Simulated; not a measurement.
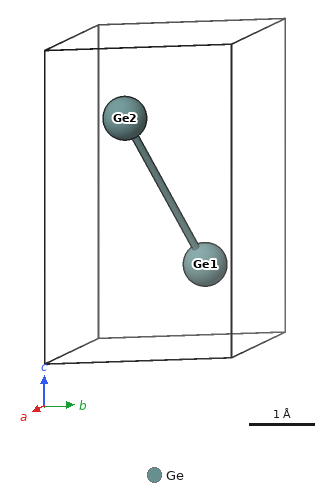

Figure 1. The input geometry (ball-and-stick view of the cell of the calculation, seen slightly off an axis; atoms are numbered from 1 in the order of the input). Near neighbours in the crystal (not all of them lie inside the picture): Ge has 12 Ge at 3.00 to 3.02 Å.

## Geometry relaxation of Ge

- system: Ge (P6₃/mmc, 2 atoms in the cell)
- method: DFT, PBE, all-electron LAPW, scalar-relativistic, no spin polarisation

It belongs to a series of runs on one base structure; here: hcp relaxed, LAPW. Figures and captions count atoms from 1; the log counts them from 0 in places.

### Log
```
The last accepted step is kept in [file] (removed where the run ends without a failure and the disk answers)
Ge: projections on atomic orbitals take those of the free atom 1s2 2s2 2p6 3s2 3p6 3d10 4s2 4p2, of charge +0.00 (hamiltonian.pseudopotentials.projection_atoms)
LAPW: plane waves up to 7.594 Å⁻¹, error target 5.0e-4 eV per atom; small_component_spin mean_spin; Ge in spheres of 1.456 Å, 22 of its electrons in bands, Dirac shells [] (how accurate: hamiltonian.pseudopotentials.lapw.basis_error, Limitations)
Engine: dft, aarch64-unknown-linux-gnu
Pseudopotentials: kind: all_electron
Pseudopotential: Ge, LAPW, valence charge 22, lapw/all_electron/scalar/gaussian/Ge, Koelling and Harmon's equation, gaussian nucleus
Functional definition: PBE
  parameter kappa = 0.804
  parameter beta = 0.06672455060314922
  exchange = pbe_x(kappa = kappa, mu = beta*pi^2/3)
  correlation = pbe_c(beta = beta)
Crystal: 2 atoms, lattice volume = 38.539 Å³
Basis set: ecut = 219.69556628354846 eV, 287 PW (Γ), exchange–correlation at level 2
Bands: 27, of which v1, the nominal top of the filled ones, is band 22 counted from 1 (21 counted from 0)
Symmetry: 24 space group operations
Space group: P63/mmc (ITA 194), of the structure as read, at distance tolerance 3.4e-5 Å
k-points: 150 of 2304
Non-local potential: Ge, projectors of the file, none
Initial density: superposition of atomic densities (chi_scale 0.1, normalization cell)
Initial wavefunctions: plane waves of lowest kinetic energy (no species holds an atomic orbital)
Functional: x = pbe(κ = 0.804, μ = 0.2195149727645171), c = pbe(β = 0.06672455060314922)
iter 1 solved again at ethr=1.70e-5 eV; its pass at ethr=1.00e-1 eV (dr2=7.48e-3 eV) is discarded
SCF iter   1: F=—  HF=-114231.994101 eV  |F-HF|=—  |Δ(HF+E_count)|=         —  Δρ=5.82e-3  dr2=7.52e-3  ethr=1.70e-5  ⟨swp⟩=3.3  Hψ=28133  notcnv=0
preconditioner: auto → Kerker (q_TF=auto, 2.789 Å⁻¹)  [metal: Δε(μ)=0.037 eV  Ē_g=23.705 eV  σ=0.050 eV  W_gap=0.18  n_scr=22 (ndim 8)  ℏωp=31.7 eV  f_vac=0.000  D(μ)=0.73/eV (n_scr^D=2)]
SCF iter   2: F=—  HF=-114231.971573 eV  |F-HF|=—  |Δ(HF+E_count)|=   2.25e-2  Δρ=3.37e-3  dr2=3.12e-3  ethr=1.70e-5  ⟨swp⟩=2.0  Hψ=12189  notcnv=0
SCF iter   3: F=—  HF=-114231.968835 eV  |F-HF|=—  |Δ(HF+E_count)|=   2.74e-3  Δρ=2.03e-3  dr2=1.34e-3  ethr=7.08e-6  ⟨swp⟩=2.0  Hψ=12178  notcnv=0
SCF iter   4: F=—  HF=-114231.968399 eV  |F-HF|=—  |Δ(HF+E_count)|=   4.36e-4  Δρ=9.86e-4  dr2=3.90e-4  ethr=3.04e-6  ⟨swp⟩=2.0  Hψ=12178  notcnv=0
iter 5 solved again at ethr=1.72e-8 eV; its pass at ethr=8.86e-7 eV (dr2=7.58e-6 eV) is discarded
SCF iter   5: F=—  HF=-114231.968501 eV  |F-HF|=—  |Δ(HF+E_count)|=   1.02e-4  Δρ=1.44e-4  dr2=7.54e-6  ethr=1.72e-8  ⟨swp⟩=2.1  Hψ=20476  notcnv=0
SCF iter   6: F=—  HF=-114231.968502 eV  |F-HF|=—  |Δ(HF+E_count)|=   6.31e-7  Δρ=3.30e-5  dr2=2.29e-7  ethr=1.71e-8  ⟨swp⟩=2.0  Hψ=12178  notcnv=0
SCF iter   7: F=-114231.968502 eV  HF=-114231.968502 eV  |F-HF|=4.63e-9  |Δ(HF+E_count)|=   1.76e-7  Δρ=5.46e-6  dr2=8.86e-9  ethr=5.19e-10  ⟨swp⟩=3.0  Hψ=12783  notcnv=0
SCF 1 converged in 7 iterations: F = -114231.968502 eV  dr2 = 8.86e-9
relax step   1: F+E_penalty+E_count = -114231.96850224 eV  Δ(F+E_penalty+E_count) = +0.000e0 eV  max|allowed force component| = 3.903e-18 eV/Å  Δτ_max = 0.0000 Å  P = +0.035 GPa  Ω = 38.539 Å³  (7 SCF iters, accepted)
Initial density: handed on by an earlier stage of this run
Initial wavefunctions: those handed on with the density
iter 1 solved again at ethr=5.26e-11 eV; its pass at ethr=1.00e-1 eV (dr2=2.31e-8 eV) is discarded
SCF iter   1: F=—  HF=-114231.968502 eV  |F-HF|=—  |Δ(HF+E_count)|=         —  Δρ=5.00e-6  dr2=7.28e-9  ethr=5.26e-11  ⟨swp⟩=7.1  Hψ=29227  notcnv=0  reapply=78
preconditioner: auto → Kerker (q_TF=auto, 2.789 Å⁻¹)  [metal: Δε(μ)=0.026 eV  Ē_g=24.026 eV  σ=0.050 eV  W_gap=0.13  n_scr=22 (ndim 8)  ℏωp=31.7 eV  f_vac=0.000  D(μ)=0.75/eV (n_scr^D=2)]
SCF iter   2: F=-114231.968502 eV  HF=-114231.968502 eV  |F-HF|=2.15e-9  |Δ(HF+E_count)|=   5.68e-8  Δρ=3.52e-6  dr2=3.73e-9  ethr=1.65e-11  ⟨swp⟩=2.0  Hψ=12178  notcnv=0
SCF 2 converged in 2 iterations: F = -114231.968502 eV  dr2 = 3.73e-9
relax step   2: F+E_penalty+E_count = -114231.96850224 eV  Δ(F+E_penalty+E_count) = +1.455e-11 eV  max|allowed force component| = 4.770e-18 eV/Å  Δτ_max = 0.0000 Å  P = +0.035 GPa  Ω = 38.539 Å³  stress off target by 4.37e-2 GPa  SCF on the basis re-selected at this cell (its energy is not comparable with the rows above)  (2 SCF iters)
```

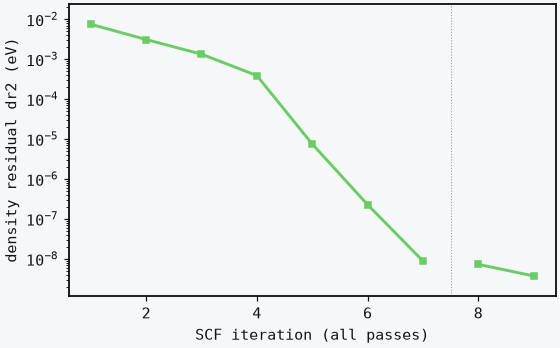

Figure 2. Convergence of the self-consistent field: density residual dr2 against the SCF iteration. The dotted lines part the SCF passes of the relaxation: geometry steps, rejected trials and re-solves on a re-selected basis. The passes take 7 and 2 iterations.

```
basis re-selected at this cell: Δ(F+E_penalty+E_count) = +1.455e-11 eV, ΔP = -0.000 GPa vs the last step (what re-selecting the basis moved, after the strain that the cell walked since its last selection, with what the two solves' SCF thresholds leave and, on support functions, any second-order correction that the steps lacked; it is no measure of the basis error at this ecutwfc). This SCF's stress stands 4.37e-2 GPa from its target on what of the cell is left free (relax.cell.stress_tol is 5.00e-2 GPa) and its largest allowed force component is 4.77e-18 eV/Å (relax.f_tol is 5.00e-3 eV/Å): within both
SCF converged after 2 iterations
Free energy (F): -114231.968502 eV
Harris-Foulkes:  -114231.968502 eV  (|F-HF|=2.15e-9)
Internal energy: -114231.962294 eV  (E = F + TS)
E sigma→0 (E₀):  -114231.965398 eV
Entropy (-TS):   -0.006208 eV (-3.104 meV/atom)
Fermi energy:    12.474394 eV
--- Per-component energies (eV) ---
  E_band       = -1975.854929
  E_kinetic    = 116627.028393
  E_xc         = -4339.266183
  E_electrostatic = -226519.724504  (all electrons and nuclei)
  E_smearing   = -0.006208  (= −TS)
  E_closure    = 0.000000  (closes the sum)
  E_atoms      = -114223.599835  (free atoms, spherical and without spin; not in F)
  Σ components = -114231.968502   (vs F -114231.968502, Δ=0.00e0)
  Basis errors (estimates in eV, not in F): energy 1.1e-4 per atom: plane waves 1.1e-4 (6.0e-5 summed), levels above the bands 2.9e-75, relativity 1.5e-8, radial functions 7.7e-7, core shells 2.4e-13; eigenvalues (radial functions only) 4.7e-7; not estimated: angular momenta, meshes, grids; target (lapw.basis_error) 5.0e-4; muffin-tin radii Ge 1.456 Å
--- Forces (eV/Å), atoms counted from 1 ---
  atom   1  Ge    -0.00000000    -0.00000000     0.00000000
  atom   2  Ge     0.00000000     0.00000000    -0.00000000
  max |Σ_I F_I| component: 2.89e-19 eV/Å
--- Stress (GPa, compression-positive) ---
        0.030518       0.000000       0.000000
        0.000000       0.030518      -0.000000
        0.000000      -0.000000       0.043723
  P = ⅓ Tr σ = 0.0349 GPa (0.349 kbar)
--- Band table (eV; the first three rows and the last of 150) ---
  k-point 0: bands = ["-151.3822", "-151.3821", "-98.5130", "-98.5130", "-98.5128", "-98.5128", "-98.5114", "-98.5102", "-12.3012", "-12.3006", "-12.2935", "-12.2935", "-12.2870", "-12.2870", "-12.2671", "-12.2671", "-12.2138", "-12.2138", "-0.5541", "4.5060", "7.0175", "19.2008", "19.2008", "21.0270", "21.0270", "21.1995", "23.9197"]
  k-point 1: bands = ["-151.3822", "-151.3821", "-98.5130", "-98.5130", "-98.5128", "-98.5128", "-98.5113", "-98.5102", "-12.3010", "-12.3005", "-12.2949", "-12.2949", "-12.2879", "-12.2879", "-12.2639", "-12.2639", "-12.2148", "-12.2148", "-0.4792", "3.9704", "7.7004", "19.2569", "19.2569", "20.3363", "20.9906", "20.9906", "23.9799"]
  k-point 2: bands = ["-151.3822", "-151.3822", "-98.5129", "-98.5129", "-98.5128", "-98.5128", "-98.5112", "-98.5103", "-12.3007", "-12.3002", "-12.2973", "-12.2973", "-12.2902", "-12.2902", "-12.2564", "-12.2564", "-12.2177", "-12.2177", "-0.2546", "3.0290", "9.0827", "18.5348", "19.4206", "19.4206", "20.8701", "20.8701", "24.1599"]
  k-point 149: bands = ["-151.3821", "-151.3821", "-98.5136", "-98.5136", "-98.5135", "-98.5135", "-98.5107", "-98.5106", "-12.3054", "-12.3053", "-12.2800", "-12.2644", "-12.2591", "-12.2581", "-12.2454", "-12.2452", "-12.2116", "-12.2097", "6.2870", "6.5449", "8.9981", "9.2150", "10.0996", "10.6944", "17.8742", "18.2609", "22.5390"]
--- Relaxed structure (1 steps of the walk, 1 accepted, 1 SCFs on fresh bases) ---
  F+E_penalty+E_count = -114231.96850224 eV   max|allowed force component| = 4.770e-18 eV/Å   (the final SCF, on the basis selected at the relaxed cell)
  cell:  # Å, volume = 38.5388 Å³
    - [3.0014039211552976, 0.0, 0.0]
    - [-1.5007019605776488, 2.5992920427387136, 0.0]
    - [0.0, 0.0, 4.9399040589]
  atoms:
    - { symbol: Ge, position: [0.3333333333333333, 0.6666666666666666, 0.25] }
    - { symbol: Ge, position: [0.6666666666666666, 0.3333333333333333, 0.75] }
--- Löwdin populations: 2 sites ---
  site symbol       q [e]
     0     Ge     31.9666
     1     Ge     31.9666
  spilling = 0.001043 (of n_electrons = 64.000000)
```

### File populations.tsv
```
# site	symbol	l	j	q
# orbitals = lowdin
# n_electrons = 64.000000
# spilling = 0.001043
# projection_atom_Ge: 1s2 2s2 2p6 3s2 3p6 3d10 4s2 4p2
0	Ge	0_1S	-	1.999996
0	Ge	0_2S	-	1.999795
0	Ge	0_3S	-	1.995330
0	Ge	0_4S	-	1.696235
0	Ge	1_2P	-	5.999996
0	Ge	1_3P	-	5.998431
0	Ge	1_4P	-	2.278890
0	Ge	2_3D	-	9.997955
1	Ge	0_1S	-	1.999996
1	Ge	0_2S	-	1.999795
1	Ge	0_3S	-	1.995330
1	Ge	0_4S	-	1.696235
1	Ge	1_2P	-	5.999996
1	Ge	1_3P	-	5.998431
1	Ge	1_4P	-	2.278890
1	Ge	2_3D	-	9.997955
```

### Trajectory as extended XYZ (Å, eV, eV/Å), 2 frames, from step=1 to step=2
```
2
Lattice="3.0014 0.0000 0.0000 -1.5007 2.5993 0.0000 0.0000 0.0000 4.9399" Properties=species:S:1:pos:R:3:forces:R:3 step=1 energy=-114231.96850 pressure_GPa=0.03
Ge    0.0000    1.7329    1.2350    0.0000   0.0000   0.0000
Ge    1.5007    0.8664    3.7049    0.0000   0.0000   0.0000
2
Lattice="3.0014 0.0000 0.0000 -1.5007 2.5993 0.0000 0.0000 0.0000 4.9399" Properties=species:S:1:pos:R:3:forces:R:3 step=2 energy=-114231.96850 pressure_GPa=0.03
Ge    0.0000    1.7329    1.2350    0.0000   0.0000   0.0000
Ge    1.5007    0.8664    3.7049    0.0000   0.0000   0.0000
```

The run was set up as follows.

### The input
```yaml
crystal:
  lattice:
    - [3.0014039212, 0.0, 0.0]
    - [-1.5007019606, 2.5992920427, 0.0]
    - [0.0, 0.0, 4.9399040589]
  atoms:
    - { symbol: Ge, position: [0.3333333333, 0.6666666667, 0.25] }
    - { symbol: Ge, position: [0.6666666667, 0.3333333333, 0.75] }
kpoints:
  mp_grid: { grid: [16, 16, 9] }
scf:
  occupations: { method: fermi_dirac, width: 0.05 }
hamiltonian:
  xc: pbe
  pseudopotentials: { kind: all_electron, lapw: { basis_error: 0.0005 } }
output:
  forces: true
  stress: true
  eigenvalues: true
  populations: true
relax:
  f_tol: 0.005
  max_steps: 25
  cell: {}
```

Command:
```bash
dft run input.yaml --threads 1 --pin off --max-ram 3072MiB --backend cpu --events-out ev --progress --plain --runs-dir out
```

### Summary

| quantity | value |
| --- | --- |
| outcome | converged |
| space group (tolerance 0.01 Å) | P6₃/mmc (194) |
| electrons in bands | 44 |
| free energy | −114231.9685 eV |
| Fermi energy | 12.474 eV |
| pressure | 0.03 GPa |
| final volume | 38.54 Å³ |
| largest force (length of the vector) at the end | under 0.001 eV/Å |
| final cell | a = 3.001 Å, b = 3.001 Å, c = 4.940 Å, α = 90.00°, β = 90.00°, γ = 120.00° |
| hardware | 1 thread of Arm Neoverse V2, 24 GiB of memory available, shared host |
| wall time | 38 s |
| peak memory | 0.5 GiB |
